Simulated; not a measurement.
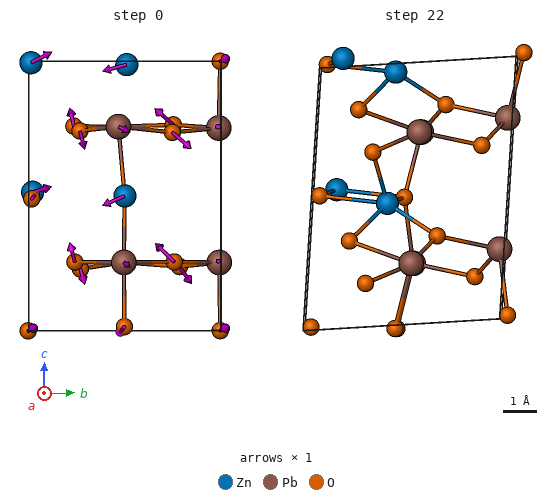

The structure of crystalline ZnPbO₃ (built on the cubic perovskite type) before (left) and after (right) a relaxation, at one scale. The purple arrows give the displacements (the part carried along by the change of the cell is left out), at their true length.

Style: ball-and-stick. Shown: the cell of the calculation, along the a axis.

Case: shaken.

Method: DFT, PBEsol, plane waves, PAW.

Input file:
```yaml
crystal:
  lattice:
    - [4.0955645527, 4.1904672243, 0.002574069]
    - [-4.1077621904, 4.202664862, 0.0024764286]
    - [9.76403e-05, 0.0050504976, 8.2399206098]
  atoms:
    - { symbol: Zn, position: [-0.0251846015, 0.0107321574, -0.005364819] }
    - { symbol: Pb, position: [0.4897855754, -0.0091725289, 0.2524318023] }
    - { symbol: O, position: [0.5032335038, -0.0042218278, -0.0005361303] }
    - { symbol: O, position: [0.2207481127, 0.78383069, 0.2375551351] }
    - { symbol: O, position: [0.227585021, 0.2679111698, 0.2291300312] }
    - { symbol: Zn, position: [0.0223695841, 0.0193446887, 0.5140417261] }
    - { symbol: Pb, position: [0.4789208129, -0.0117383753, 0.7517125007] }
    - { symbol: O, position: [0.5049502478, 0.0145297013, 0.4895436397] }
    - { symbol: O, position: [0.2334081321, 0.7516987221, 0.7637023976] }
    - { symbol: O, position: [0.2598304622, 0.2341466908, 0.7588672759] }
    - { symbol: Zn, position: [0.4961098956, 0.5097046094, -0.0126126012] }
    - { symbol: Pb, position: [-0.0016605937, 0.4943172034, 0.2533515798] }
    - { symbol: O, position: [-0.0063367341, 0.4972200713, 0.0145386261] }
    - { symbol: O, position: [0.7231290758, 0.239395761, 0.2544257629] }
    - { symbol: O, position: [0.7343631672, 0.7567398087, 0.2546811347] }
    - { symbol: Zn, position: [0.4848641209, 0.4994393348, 0.4997573958] }
    - { symbol: Pb, position: [-0.0027295301, 0.4660023485, 0.7571379627] }
    - { symbol: O, position: [0.0090169649, 0.4981845036, 0.5015787496] }
    - { symbol: O, position: [0.7291974688, 0.2654662833, 0.7415129948] }
    - { symbol: O, position: [0.7499584708, 0.7464426826, 0.7356649606] }
kpoints:
  mp_grid: { grid: [4, 4, 2] }
hamiltonian:
  xc: pbesol
scf:
  occupations: { method: fermi_dirac, width: 0.05 }
relax:
  f_tol: 0.01
  cell: {}
  max_steps: 120
```

> Summarise the run.

Over 19 accepted moves (22 points after the start) the energy falls by 19.156 eV per cell of the calculation. The largest force component goes from 4.8 to 0.0029 eV/Å. The pressure goes from 3.92 to 0.00 GPa. At 3 points the geometry stayed and the basis and grid were re-selected for the new cell (energy shift of 16.5 meV per cell of the calculation at most each time). The largest moves relative to the cell, 0.97 Å, are those of O9 and O15. O15 goes along [−3 −3 2]. Largest moves by element: O 0.97 Å, Zn 0.79 Å, Pb 0.42 Å. The volume changes by −9.6 %, with a 5.859 → 5.331 Å (−9.0 %), b 5.877 → 6.023 Å (+2.5 %), c 8.240 → 8.047 Å (−2.3 %), α 90.0° → 83.0°, γ 88.7° → 90.0°. Some distances before and after: Zn6–O14 3.037 → 1.977 Å, O15–Zn16 2.931 → 1.971 Å, Zn11–O13 2.923 → 1.964 Å, O5–Zn11 2.925 → 1.977 Å. New near contacts form: O10–Zn11 (2.86 → 2.18 Å), O14–Zn16 (2.88 → 2.18 Å), O15–Zn16 (2.93 → 1.97 Å), O3–Zn11 (3.02 → 2.27 Å). Among the angles between lasting bonds that change: Pb2–O15–Pb12 178.6° → 126.0°, Pb7–O9–Pb17 172.4° → 126.0°, Pb7–O20–Pb17 169.2° → 126.0°. The space group (tolerance 0.01 Å) goes from P1 (No. 1) to P2_1/c (No. 14).

Time and hardware: the PBEsol relaxation behind this (20 atoms in its input) took 5.5 min of wall time on one NVIDIA H100 GPU, with 2 threads of AMD EPYC 7R13 (Zen 3). The host was shared, and the program was a development build.
